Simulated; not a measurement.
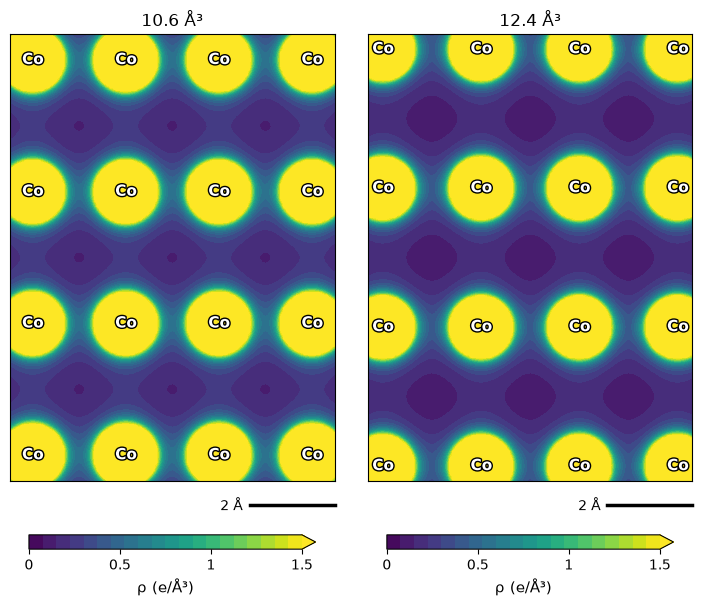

Co. The valence charge density (pseudo) of cells scaled evenly to different volumes (given per atom above each panel), on the (011) plane of each (indices in the axes of the cell below), at one length scale and on one colour scale.

A generated structure, not necessarily the stable one; spin-polarised.

All numbers below come from DFT, LDA (PW92), plane waves (420 eV) with PAW, scalar-relativistic.

In a PAW calculation such maps are meaningful between the atoms, not at the nuclei.

The largest cell:

```
Co
1.0
     2.31368    0.00000    0.00000
     0.00000    2.31368    0.00000
     0.00000    0.00000    2.31368
Co
1
Direct
  0.00000 0.00000 0.00000
```

| volume (Å³/atom) | Co–Co contact in the plane (Å) | ρ at its midpoint (e/Å³) | pressure (GPa) | largest moment (μB) | 
| --- | --- | --- | --- | --- |
| 10.55 | 2.193 | 0.556 | 19.7 | 1.40 | 
| 11.93 | 2.285 | ? | ? | ? | 
| 12.39 | 2.314 | 0.406 | −11.4 | 1.70 | 

> Estimate the missing row, and compare with the calculation.

Over the known rows ln ρ falls by 2.60 per Å of Co–Co distance (the line through the two), which gives 0.438 e/Å³ at 2.285 Å; the calculation gives 0.434 e/Å³. For the pressure, a straight line in volume between the neighbouring rows gives −3.6 GPa; the calculation gives −6.2, lower because pressure rises ever faster on compression. For the largest moment, a straight line in volume between the neighbouring rows gives 1.62 μB; the calculation gives 1.62.

Time and hardware: 3 timed runs behind this needed 2.7 to 2.9 s of wall time each, on 2 threads of Arm Neoverse V2. The hosts were shared with other jobs. The program was a development build.
